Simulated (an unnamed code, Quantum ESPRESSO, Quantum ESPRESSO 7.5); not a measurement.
**graphene, 2 layers, AB stacking in an electric field**

Aim: how graphene, 2 layers, AB stacking screens a field along its normal, and what the field does to its bands.

Method: plane-wave DFT, PBEsol, GBRV ultrasoft pseudopotentials (geometry and cross-check by the unnamed code with PAW datasets; geometry under PBE-D3(BJ)), in Quantum ESPRESSO 7.5.

### Step 1. Starting point

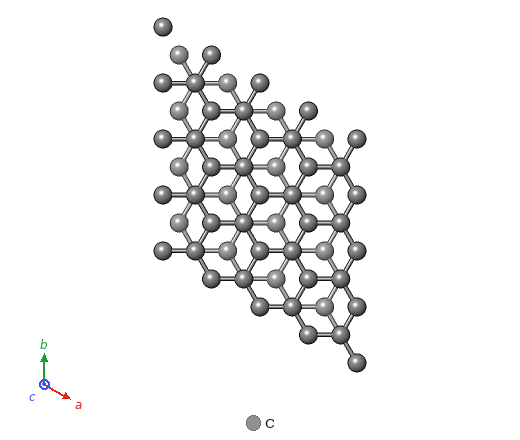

The cell as given, from above (carbon grey). 4×4×1 cells are drawn. Bonds to atoms that aren't drawn are left out. Some periodic images of atoms are drawn too.

The cell holds 4 atoms: 4 C. Its edges and angles: a = 2.467 Å, b = 2.467 Å, c = 20.300 Å, α = 90.0°, β = 90.0°, γ = 120.0°. It derives from C. Vacuum lies along c.

As a file:

```cif
data_structure
_symmetry_space_group_name_H-M 'P 1'
_symmetry_Int_Tables_number 1
_cell_length_a 2.4670
_cell_length_b 2.4670
_cell_length_c 20.3000
_cell_angle_alpha 90.000
_cell_angle_beta 90.000
_cell_angle_gamma 120.000
_cell_volume 107.00
loop_
_atom_site_label
_atom_site_type_symbol
_atom_site_fract_x
_atom_site_fract_y
_atom_site_fract_z
_atom_site_occupancy
C1 C 0.66667 0.33333 0.41872 1
C2 C 0.33333 0.66667 0.41872 1
C3 C 0.00000 0.00000 0.58128 1
C4 C 0.66667 0.33333 0.58128 1
```

### Step 2. Relaxation with the unnamed code

The geometry comes first, from a plane-wave PAW code, so that the later runs on this slab share one structure.

input.yaml reads:

```yaml
crystal:
  lattice:
    - [2.467, 0.0, 0.0]
    - [-1.2335, 2.1364846711, 0.0]
    - [0.0, 0.0, 20.3]
  atoms:
    - { symbol: C, position: [0.6666666667, 0.3333333333, 0.4187192118] }
    - { symbol: C, position: [0.3333333333, 0.6666666667, 0.4187192118] }
    - { symbol: C, position: [0.0, 0.0, 0.5812807882] }
    - { symbol: C, position: [0.6666666667, 0.3333333333, 0.5812807882] }
kpoints:
  mp_grid: { grid: [12, 12, 1] }
hamiltonian:
  xc: pbe
  dispersion: d3bj
scf:
  occupations: { method: fermi_dirac, width: 0.05 }
  convergence: { dr2_threshold: 1.0e-08 }
efield:
  axis: 3
  dipole_correction: true
  ramp_position: 0.97
  ramp_width: 0.04
relax:
  f_tol: 0.01
  cell: { fix: [c, alpha, beta] }
output:
  write_potential: true
  write_density: true
  volumetric_format: npy
```

On the command line:

```console
$ dft run input.yaml --threads 2 --pin off --max-ram 4096MiB --backend cpu --events-out ev --progress --plain --runs-dir out
```

Numbers of over 12 decimals in the logs are rounded to 6 here.

The program printed:

```text
Warning: relax.cell: scf.convergence.dr2_threshold = 1e-8 eV is looser than the 4e-10 eV advised for a relaxation that steers and ends on the stress (1e-10 eV for each atom of the cell: 4). What an SCF threshold leaves in a stress goes as its square root, and in the free energy as the threshold itself, and one threshold admits the most on a small cell: [figures from the program's tests cut] Set scf.convergence.dr2_threshold to 4e-10 eV or tighter. The threshold is an SCF's pass mark: one that does not reach it within its budget of iterations ends unconverged, or closes short of it on a stop that the run arms, and scf.convergence.dr2_threshold's page says what that costs each kind of run
Engine: dft, aarch64-unknown-linux-gnu
Pseudopotentials: kind: paw
Pseudopotential: C, paw, valence charge 4, recommended cutoff 420 eV (normal), C.paw
Functional definition: PBE
  parameter kappa = 0.804
  parameter beta = 0.066725
  exchange = pbe_x(kappa = kappa, mu = beta*pi^2/3)
  correlation = pbe_c(beta = beta)
Crystal: 4 atoms, lattice volume = 106.995 Å³
Basis set: ecut = 420 eV, 2017 PW (Γ), exchange–correlation on 36×36×288 points (8 copies of the dense FFT grid, shifted against one another)
Bands: 12, of which v1, the nominal top of the filled ones, is band 8 counted from 1 (7 counted from 0)
Symmetry: 6 space group operations
k-points: 19 of 144 (time reversal used)
Non-local potential: C, projectors of the file, l = 0: 2, l = 1: 2, l = 2: 1
PAW form: soft (Blöchl's): semilocal exchange-correlation on the pseudo side does not see the compensation charge
PAW one-centre angular grid: C, 110 points (default); XC on 64 Gauss nodes
Initial density: superposition of atomic densities (neutral atoms: chi_scale 0, normalization atom), corrected by the library's trained network
Initial wavefunctions: pseudopotential atomic-orbital guess
Functional: x = pbe(κ = 0.804, μ = 0.219515), c = pbe(β = 0.066725)
SCF iter   1: F=—  HF=-1004.214567 eV  |F-HF|=—  |Δ(HF+E_count)|=         —  Δρ=1.93e-3  dr2=5.69e-3  ethr=1.77e-3  p=0.000 e·Å  D=7.65e-5 V/Å  ΔV_dip=-0.00 eV  dr2_dipole=3.48e-8  V_vac-E_F(+/−)=4.59/4.59 eV  ⟨swp⟩=6.3  Hψ=1565  notcnv=0
efield: sawtooth ramp at fractional position 0.9700 (set: `efield.ramp_position`, or a place that a band, a saddle search or an elastic batch's reference lends), width 0.0400; the density the first Hamiltonian is built on has a dipole p = 0.000 e·Å; the dipole correction subtracts the counter field D = 7.65e-5 V/Å, which shifts the + side's vacuum level by -0.00 eV against the − side's; the planar-averaged density in the ramp window peaks in size at 2.1e-5 e/Å³
preconditioner: auto → LDOS  [metal: Δε(μ)=0.000 eV  Ē_g=14.939 eV  σ=0.050 eV  W_gap=0.00  n_scr=12 (ndim 8)  ℏωp=14.4 eV  f_vac=0.652  D(μ)=0.28/eV (n_scr^D=4)  β→1.0]
SCF iter   2: F=—  HF=-1004.215830 eV  |F-HF|=—  |Δ(HF+E_count)|=   1.26e-3  Δρ=9.06e-4  dr2=3.39e-3  ethr=3.56e-5  p=0.000 e·Å  D=3.14e-6 V/Å  ΔV_dip=-0.00 eV  dr2_dipole=1.81e-10  V_vac-E_F(+/−)=4.19/4.19 eV  ⟨swp⟩=2.9  Hψ=638  notcnv=0
SCF iter   3: F=—  HF=-1004.214951 eV  |F-HF|=—  |Δ(HF+E_count)|=   8.79e-4  Δρ=2.68e-4  dr2=2.04e-4  ethr=2.12e-5  p=0.000 e·Å  D=2.49e-6 V/Å  ΔV_dip=-0.00 eV  dr2_dipole=2.53e-9  V_vac-E_F(+/−)=4.32/4.32 eV  ⟨swp⟩=2.7  Hψ=398  notcnv=0
SCF iter   4: F=—  HF=-1004.214957 eV  |F-HF|=—  |Δ(HF+E_count)|=   5.26e-6  Δρ=5.75e-5  dr2=3.13e-6  ethr=1.27e-6  p=0.000 e·Å  D=1.73e-6 V/Å  ΔV_dip=-0.00 eV  dr2_dipole=1.44e-11  V_vac-E_F(+/−)=4.29/4.29 eV  ⟨swp⟩=2.3  Hψ=376  notcnv=0
SCF iter   5: F=—  HF=-1004.214968 eV  |F-HF|=—  |Δ(HF+E_count)|=   1.13e-5  Δρ=1.66e-5  dr2=2.51e-7  ethr=1.96e-8  p=-0.000 e·Å  D=-1.38e-6 V/Å  ΔV_dip=0.00 eV  dr2_dipole=1.59e-10  V_vac-E_F(+/−)=4.29/4.29 eV  ⟨swp⟩=2.2  Hψ=427  notcnv=0
SCF iter   6: F=-1004.214968 eV  HF=-1004.214968 eV  |F-HF|=7.52e-8  |Δ(HF+E_count)|=   2.02e-8  Δρ=3.10e-6  dr2=9.09e-9  ethr=6.25e-11  p=0.000 e·Å  D=1.38e-6 V/Å  ΔV_dip=-0.00 eV  dr2_dipole=5.40e-12  V_vac-E_F(+/−)=4.29/4.29 eV  ⟨swp⟩=7.7  Hψ=1613  notcnv=0
SCF 1 converged in 6 iterations: F = -1004.214968 eV  dr2 = 9.09e-9
  greatest PAW one-centre occupation: 0.672 electrons in one spin orbital (limit 2), on the C atom at site 3 (counted from 0), in its partial waves of l = 0
relax step   1: F+E_penalty+E_count = -1004.21496797 eV  Δ(F+E_penalty+E_count) = +0.000e0 eV  max|allowed force component| = 3.015e-2 eV/Å  Δτ_max = 0.0000 Å  P = -0.144 GPa  Ω = 106.995 Å³  fix = [c, alpha, beta]  reactions: c +0.122 GPa  (6 SCF iters, accepted)
Crystal: 4 atoms, lattice volume = 106.900 Å³
Initial density: handed on by an earlier stage of this run
Initial wavefunctions: those handed on with the density
SCF iter   1: F=—  HF=-1004.488516 eV  |F-HF|=—  |Δ(HF+E_count)|=         —  Δρ=3.23e-2  dr2=9.42e-1  ethr=3.10e-3  p=0.000 e·Å  D=1.66e-6 V/Å  ΔV_dip=-0.00 eV  dr2_dipole=3.96e-10  V_vac-E_F(+/−)=4.30/4.30 eV  ⟨swp⟩=9.1  Hψ=1601  notcnv=0
efield: sawtooth ramp at fractional position 0.9700 (set: `efield.ramp_position`, or a place that a band, a saddle search or an elastic batch's reference lends), width 0.0400; the density the first Hamiltonian is built on has a dipole p = 0.000 e·Å; the dipole correction subtracts the counter field D = 1.66e-6 V/Å, which shifts the + side's vacuum level by -0.00 eV against the − side's; the planar-averaged density in the ramp window peaks in size at 5.3e-7 e/Å³
preconditioner: auto → LDOS  [metal: Δε(μ)=0.202 eV  Ē_g=14.901 eV  σ=0.050 eV  W_gap=0.48  n_scr=12 (ndim 8)  ℏωp=14.4 eV  f_vac=0.634  D(μ)=0.30/eV (n_scr^D=4)  β→1.0]
SCF iter   2: F=—  HF=-1004.501273 eV  |F-HF|=—  |Δ(HF+E_count)|=   1.28e-2  Δρ=1.71e-2  dr2=1.03e0  ethr=3.10e-3  p=-0.000 e·Å  D=-7.95e-4 V/Å  ΔV_dip=0.02 eV  dr2_dipole=2.05e-5  V_vac-E_F(+/−)=5.24/5.22 eV  ⟨swp⟩=3.9  Hψ=728  notcnv=0
SCF iter   3: F=—  HF=-1004.211187 eV  |F-HF|=—  |Δ(HF+E_count)|=   2.90e-1  Δρ=2.62e-3  dr2=5.55e-3  ethr=3.10e-3  p=-0.000 e·Å  D=-1.68e-4 V/Å  ΔV_dip=0.00 eV  dr2_dipole=1.41e-6  V_vac-E_F(+/−)=4.18/4.18 eV  ⟨swp⟩=3.3  Hψ=634  notcnv=0
SCF iter   4: F=—  HF=-1004.210544 eV  |F-HF|=—  |Δ(HF+E_count)|=   6.44e-4  Δρ=5.50e-4  dr2=2.88e-4  ethr=3.47e-5  p=-0.000 e·Å  D=-3.71e-5 V/Å  ΔV_dip=0.00 eV  dr2_dipole=8.45e-8  V_vac-E_F(+/−)=4.25/4.25 eV  ⟨swp⟩=2.3  Hψ=452  notcnv=0
[...]
SCF iter   5: F=—  HF=-1004.216137 eV  |F-HF|=—  |Δ(HF+E_count)|=   3.47e-5  Δρ=1.61e-4  dr2=2.21e-5  ethr=3.59e-7  p=-0.000 e·Å  D=-8.84e-6 V/Å  ΔV_dip=0.00 eV  dr2_dipole=2.99e-9  V_vac-E_F(+/−)=4.27/4.27 eV  ⟨swp⟩=2.0  Hψ=414  notcnv=0
SCF iter   6: F=—  HF=-1004.216135 eV  |F-HF|=—  |Δ(HF+E_count)|=   2.53e-6  Δρ=1.41e-5  dr2=2.99e-7  ethr=1.38e-7  p=0.000 e·Å  D=2.29e-6 V/Å  ΔV_dip=-0.00 eV  dr2_dipole=6.59e-11  V_vac-E_F(+/−)=4.27/4.27 eV  ⟨swp⟩=2.3  Hψ=387  notcnv=0
SCF iter   7: F=—  HF=-1004.216135 eV  |F-HF|=—  |Δ(HF+E_count)|=   5.77e-7  Δρ=2.64e-6  dr2=6.09e-9  ethr=6.25e-11  p=-0.000 e·Å  D=-1.12e-6 V/Å  ΔV_dip=0.00 eV  dr2_dipole=1.10e-10  V_vac-E_F(+/−)=4.27/4.27 eV  ⟨swp⟩=7.3  Hψ=1572  notcnv=0
SCF iter   8: F=-1004.216135 eV  HF=-1004.216135 eV  |F-HF|=1.69e-9  |Δ(HF+E_count)|=   4.99e-8  Δρ=1.63e-6  dr2=3.48e-9  ethr=3.81e-11  p=0.000 e·Å  D=4.24e-6 V/Å  ΔV_dip=-0.00 eV  dr2_dipole=3.44e-10  V_vac-E_F(+/−)=4.27/4.27 eV  ⟨swp⟩=6.1  Hψ=1400  notcnv=0
SCF 3 converged in 8 iterations: F = -1004.216135 eV  dr2 = 3.48e-9
relax step   3: F+E_penalty+E_count = -1004.21613527 eV  Δ(F+E_penalty+E_count) = -1.167e-3 eV  max|allowed force component| = 7.881e-3 eV/Å  Δτ_max = 0.0632 Å  P = -0.062 GPa  Ω = 106.891 Å³  energy of the carried Pulay correction = +1.167e-4 eV  fix = [c, alpha, beta]  reactions: c -0.096 GPa  (8 SCF iters, accepted)
[...]
relax step   4: F+E_penalty+E_count = -1004.21641785 eV  Δ(F+E_penalty+E_count) = -2.826e-4 eV  max|allowed force component| = 2.209e-3 eV/Å  Δτ_max = 0.0178 Å  P = -0.026 GPa  Ω = 106.874 Å³  energy of the carried Pulay correction = +1.357e-4 eV  fix = [c, alpha, beta]  reactions: c -0.044 GPa  (6 SCF iters, accepted)
Initial wavefunctions: pseudopotential atomic-orbital guess (no wavefunctions were taken with the density)
iter 1 solved again at ethr=4.01e-7 eV; its pass at ethr=3.10e-3 eV (dr2=6.42e-5 eV) is discarded
SCF iter   1: F=—  HF=-1004.216248 eV  |F-HF|=—  |Δ(HF+E_count)|=         —  Δρ=5.09e-6  dr2=9.69e-9  ethr=4.01e-7  p=0.000 e·Å  D=5.22e-6 V/Å  ΔV_dip=-0.00 eV  dr2_dipole=3.87e-10  V_vac-E_F(+/−)=4.28/4.28 eV  ⟨swp⟩=3.2  Hψ=2316  notcnv=0
efield: sawtooth ramp at fractional position 0.9700 (set: `efield.ramp_position`, or a place that a band, a saddle search or an elastic batch's reference lends), width 0.0400; the density the first Hamiltonian is built on has a dipole p = 0.000 e·Å; the dipole correction subtracts the counter field D = 5.22e-6 V/Å, which shifts the + side's vacuum level by -0.00 eV against the − side's; the planar-averaged density in the ramp window peaks in size at 7.2e-8 e/Å³
eigensolver tolerance schedule: the retry pair's looser diagonalisation over-reported the residual by 6622.33 of it (diagonalisation noise at 5.98 of the residual, at the tolerance the schedule requests for it); recorded, not acted on — ethr = c·dr2/N_el stays at c = 1.0e-1
preconditioner: auto → LDOS  [metal: Δε(μ)=0.326 eV  Ē_g=14.889 eV  σ=0.050 eV  W_gap=0.50  n_scr=12 (ndim 8)  ℏωp=14.4 eV  f_vac=0.650  D(μ)=0.28/eV (n_scr^D=4)  β→1.0]
SCF iter   2: F=—  HF=-1004.216272 eV  |F-HF|=—  |Δ(HF+E_count)|=   2.45e-5  Δρ=4.30e-6  dr2=2.10e-8  ethr=6.05e-11  p=-0.000 e·Å  D=-6.25e-6 V/Å  ΔV_dip=0.00 eV  dr2_dipole=1.40e-9  V_vac-E_F(+/−)=4.28/4.28 eV  ⟨swp⟩=13.8  Hψ=1973  notcnv=0
SCF iter   3: F=-1004.216272 eV  HF=-1004.216272 eV  |F-HF|=5.67e-10  |Δ(HF+E_count)|=   3.53e-9  Δρ=8.02e-7  dr2=8.55e-10  ethr=6.05e-11  p=0.000 e·Å  D=2.74e-6 V/Å  ΔV_dip=-0.00 eV  dr2_dipole=1.22e-10  V_vac-E_F(+/−)=4.28/4.28 eV  ⟨swp⟩=6.3  Hψ=1487  notcnv=0
SCF 5 converged in 3 iterations: F = -1004.216272 eV  dr2 = 8.55e-10
relax step   5: F+E_penalty+E_count = -1004.21627200 eV  Δ(F+E_penalty+E_count) = +1.459e-4 eV  max|allowed force component| = 2.210e-3 eV/Å  Δτ_max = 0.0000 Å  P = -0.026 GPa  Ω = 106.874 Å³  fix = [c, alpha, beta]  reactions: c -0.021 GPa  stress off target by 2.87e-2 GPa on what of the cell is left free  SCF on the basis re-selected at this cell (its energy is not comparable with the rows above)  (3 SCF iters)
basis re-selected at this cell: Δ(F+E_penalty+E_count) = +1.459e-4 eV, ΔP = -0.000 GPa vs the last step (what re-selecting the basis moved, of the pressure what is left beyond the Pulay correction that the steps carried, after the strain that the cell walked since its last selection, with what the two solves' SCF thresholds leave and, on support functions, any second-order correction that the steps lacked; it is no m [...]
WARN: The output density's exchange-correlation potential varies sharply where the density is thin. Do not read a vacuum level from v_tot or v_xc, or from such a field of the output density. On a cell that repeats whose density bears no net charge and no dipole along the vacuum's axis use v_es (v_loc + v_h of the components); under efield.dipole_correction with no amplitude use v_es + v_field, which holds any externa [...]
SCF converged after 3 iterations
Free energy (F): -1004.216272 eV
Harris-Foulkes:  -1004.216272 eV  (|F-HF|=5.67e-10)
Internal energy: -1004.214311 eV  (E = F + TS)
E sigma→0 (E₀):  -1004.215291 eV
Entropy (-TS):   -0.001961 eV (-0.490 meV/atom)
Fermi energy:    -0.550766 eV
Dipole field:    D = -0.000018 V/Å  (p = -0.000010 e·Å, saw-weighted, corrected)
Work function:   Φ+ = 4.2762 eV   Φ− = 4.2758 eV
Levels:          The Fermi level and band energies are counted from a zero that moves with the ramp; work functions are not
--- Per-component energies (eV) ---
  E_band       = -154.994767
  E_kinetic    = 363.496602
  E_local      = -7932.917901  (includes V_loc(G=0)·N_el)
  E_nonlocal   = 109.181295
  E_hartree    = 3785.046381
  E_xc         = -191.949108
  E_vxc        = -237.642395  (∫ρ·V_xc dr)
  E_paw        = -397.368493  (= ΣΔE_a)
  E_vpaw       = -27.205074  (= ΣTr[D̂ρ^β])
  E_aug_tail   = 0.000030  (compensation charges beyond the density's cutoff)
  E_efield     = 0.000000  (sawtooth field / dipole correction)
  E_vefield    = 0.000057  (∫n·V_field dr)
  E_ewald      = 3260.772656
  E_disp       = -0.475772  (pairwise vdW)
  E_smearing   = -0.001961  (= −TS)
  E_closure    = 0.000000  (closes the sum)
  Σ components = -1004.216272   (vs F -1004.216272, Δ=0.00e0)
--- Forces (eV/Å), atoms counted from 1 ---
  atom   1  C      0.00000000     0.00000000     0.00001008
  atom   2  C      0.00000000     0.00000000     0.00221297
  atom   3  C     -0.00000000     0.00000000    -0.00220590
  atom   4  C      0.00000000     0.00000000    -0.00000269
  max |Σ_I F_I| component: 1.45e-5 eV/Å
--- Stress (GPa, compression-positive) ---
       -0.028733       0.000000       0.000000
       -0.000000      -0.028733       0.000000
       -0.000000       0.000000      -0.020802
  P = ⅓ Tr σ = -0.0261 GPa (-0.261 kbar)
--- Band table (eV; the first three rows and the last of 19) ---
  k-point 0: bands = [... 4 lower, -3.5844, -3.5844, -3.5766, -3.5766, 2.8693, 3.2569, 3.9851, 5.1127]
  k-point 1: bands = [... 4 lower, -4.2401, -4.2251, -3.9258, -3.9133, 3.0903, 3.4804, 4.2114, 5.3372]
  k-point 2: bands = [... 4 lower, -5.8868, -5.8576, -4.7227, -4.7048, 3.7530, 4.1494, 4.8904, 6.0096]
  k-point 18: bands = [... 4 lower, -11.1063, -11.1062, -0.8595, -0.5508, -0.5508, -0.2245, 10.0307, 10.0307]
--- Relaxed structure (4 steps of the walk, 3 accepted, 1 SCFs on fresh bases) ---
  F+E_penalty+E_count = -1004.21627200 eV   max|allowed force component| = 2.210e-3 eV/Å   (the final SCF, on the basis selected at the relaxed cell)
  cell:  # Å, volume = 106.8743 Å³
    - [2.465604, 0, 0]
    - [-1.232802, 2.135276, 0]
    - [0, 0, 20.3]
  atoms:
    - { symbol: C, position: [0.666667, 0.333333, 0.416521] }
    - { symbol: C, position: [0.333333, 0.666667, 0.416482] }
    - { symbol: C, position: [-2.3129646347434486e-17, -1.850371707600888e-17, 0.583518] }
    - { symbol: C, position: [0.666667, 0.333333, 0.583479] }
```

Run time: 7.7 s. Hardware: 2 threads of Arm Neoverse V1, shared host; peak memory 0.35 GiB.

The steps of the relaxation:

```csv
step,energy less that of the first step (eV),largest force component (eV/Å),pressure (GPa),volume (Å³)
1,0.0000,0.0302,-0.14,107.00
2,0.0044,0.0341,-0.12,106.90
3,-0.0012,0.0079,-0.06,106.89
4,-0.0014,0.0022,-0.03,106.87
5*,-0.0013,0.0022,-0.03,106.87
```

Relaxation steps marked * repeat the geometry before them on a plane-wave basis chosen anew for their cell, so energy and pressure can jump there. Relaxation step 2 was tried and not accepted.

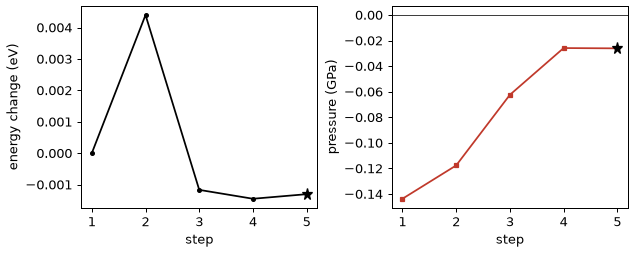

Energy and pressure along the relaxation. Stars mark steps on a basis chosen anew.

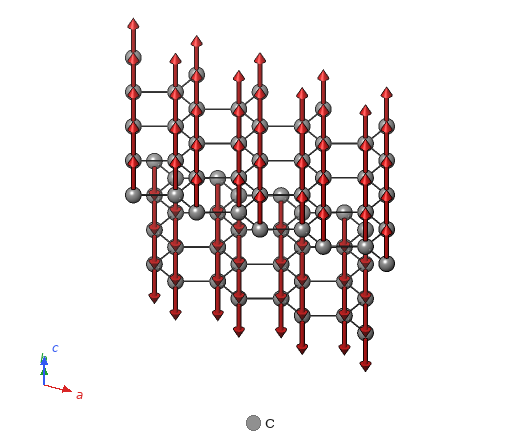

Displacements in the relaxation, exaggerated, measured against the changing cell; the longest in the cell stands for 0.05 Å. Bonds to atoms that aren't drawn are left out. 4×4×1 cells are drawn. Some periodic images of atoms are drawn too.

| cell as run | before | after | change |
| --- | --- | --- | --- |
| a (Å) | 2.467 | 2.466 | -0.1 % |
| b (Å) | 2.467 | 2.466 | -0.1 % |

The atoms that moved most (Å, along periodic axes as changes of fractional coordinates times the final cell, across vacuum about the mean position):

| atom | dx | dy | dz | length |
| --- | --- | --- | --- | --- |
| C3 | 0.000 | 0.000 | 0.045 | 0.045 |
| C2 | 0.000 | 0.000 | -0.045 | 0.045 |
| C1 | 0.000 | 0.000 | -0.045 | 0.045 |
| C4 | 0.000 | 0.000 | 0.045 | 0.045 |

Numbers from this step:

| Quantity | Value |
| --- | --- |
| free energy | -1004.2163 eV |
| energy at zero smearing | -1004.2153 eV |
| smearing term TS | 0.001961 eV |
| Fermi energy | -0.5508 eV |
| gap by band count | 2.09e-5 eV |
| symmetry operations | 6 |
| work function of the upper face | 4.276 eV |
| work function of the lower face | 4.276 eV |
| dipole along the normal | -1.04e-5 e·Å |

(Part 1 of 6 ends here.)

[Logs are printed without paths, hosts, clocks, repeated set-up lines and the standing remarks that a program may print on its own settings, such as how far it seeks lower states.]

[Hosts, paths, dates, database ids (printed as entryN), source tags and the programs' standing remarks are cut or masked in the printed files.]

[Maps of the electrostatic potential energy from the unnamed code leave out the sawtooth potential of an applied field or a dipole correction, so their vacuum need not be flat; planar profiles and work functions include it.]
